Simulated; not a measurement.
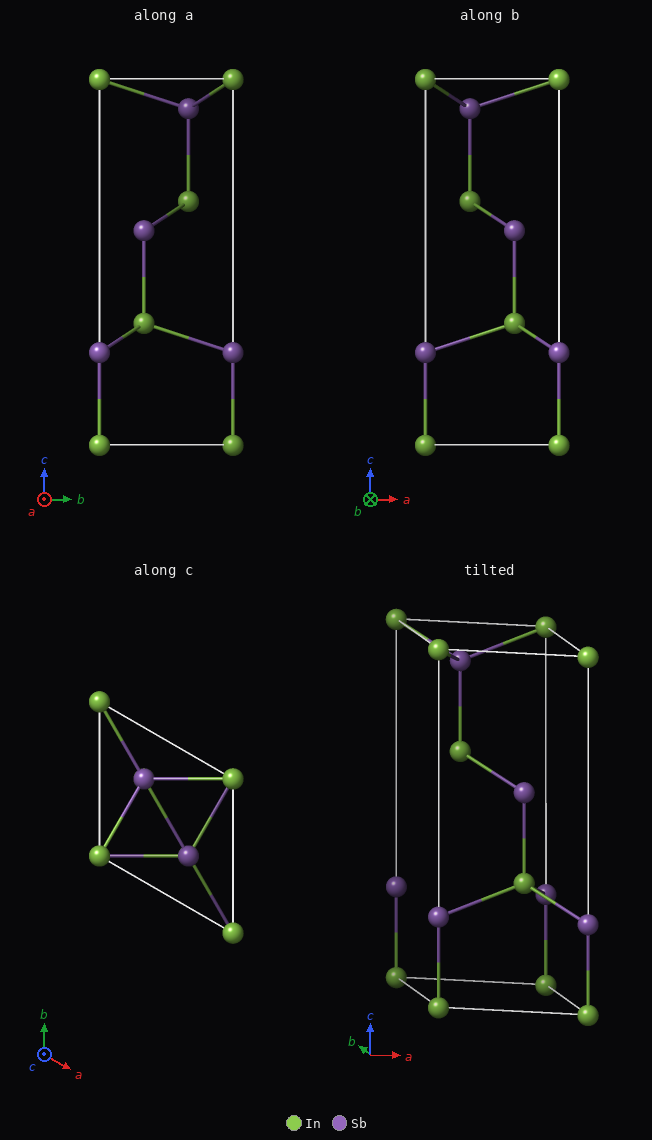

View along the a axis, along the b axis, along the c axis and slightly off an axis, drawn as a ball-and-stick model. One conventional unit cell is framed, with atoms on its boundary repeated.

Lattice parameters: a = 4.731 Å, b = 4.731 Å, c = 11.225 Å, α = 90.00°, β = 90.00°, γ = 120.00°.

Q: Write down what is shown as a table of Wyckoff sites, with free fractional coordinates to two decimals.

A: Space group R3m:H (No. 160).
| atom | site | x | y | z |
| --- | --- | --- | --- | --- |
| In | 3a | 0.3333 | 0.6667 | 0.66 |
| Sb | 3a | 0.3333 | 0.6667 | 0.92 |

Origin of the cell: a structure type filled with these elements by a generator (whether the compound takes this form wasn't checked). The cell was then strained or its atoms displaced on purpose. The program was used for an electronic-structure calculation on it.

Timing: the PBE single point behind this (2 atoms in its input) took 2.1 s of wall time on 2 threads of AMD EPYC 7R13 (Zen 3), with a peak memory of 0.52 GiB. The host was shared, and the program was a development build.
